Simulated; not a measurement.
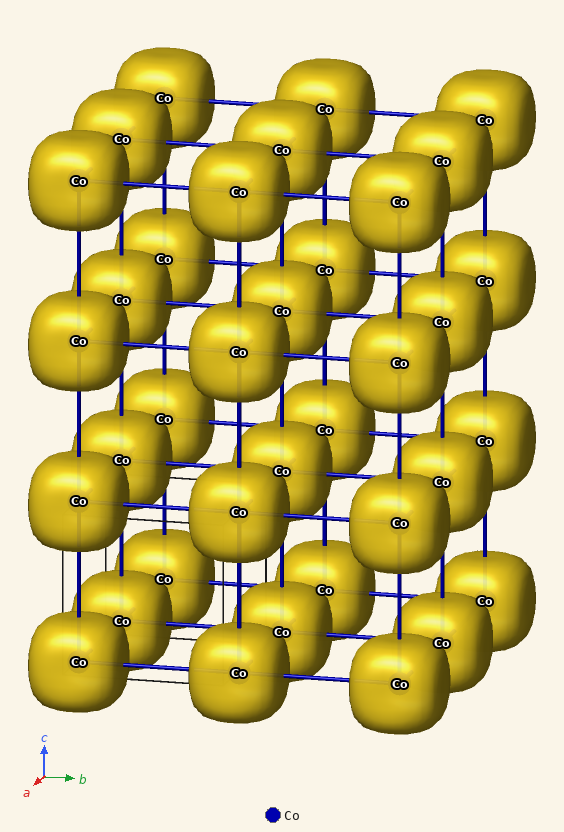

Co. Isosurface of the spin density (up minus down) at +0.2 e/Å³ (yellow), seen slightly off an axis. Sticks mark near contacts.

Space group Pm-3m; a structure generated by program, which may or may not match a known phase; spin-polarised.

Theory: DFT PBE, scalar-relativistic, plane waves, PAW.

The density is the valence pseudo-density of a PAW calculation; it isn't the true density close to the nuclei.

> Describe the spin distribution.

The largest spin moments sit on Co: +1.9 μB in one cell of 1 atoms: parallel main moments, as they must be, since the calculation's own cell holds one magnetic site. The cell of the calculation (1 atoms) carries 1.9 μB of net spin moment.

Run time: the PBE cell relaxation behind this took 97 s of wall time on one thread of Arm Neoverse N1, with a peak memory of 0.43 GiB. The host was shared with other jobs. The program was a development build.
